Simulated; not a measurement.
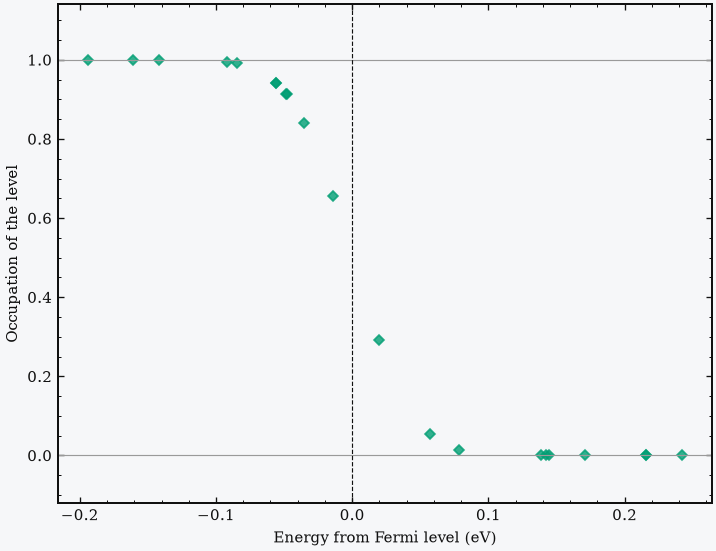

Occupations of the one-electron levels of the k mesh against their energy, from a run on LuSb, space group Pm-3m (No. 221), 2 atoms in the cell, with the program.

Name the smearing function and its width.

Answer. Gaussian smearing with a width of 0.05 eV. The occupations stay between 0 and 1 and die off fast, as an error function; the slope at the Fermi level is 1/(√π × width).

Cost: the run behind this (2 atoms in its input) took 5.6 s of wall time on 2 threads of Arm Neoverse V1, with a peak memory of 0.4 GiB. The host was shared with other jobs. The program was a development build.
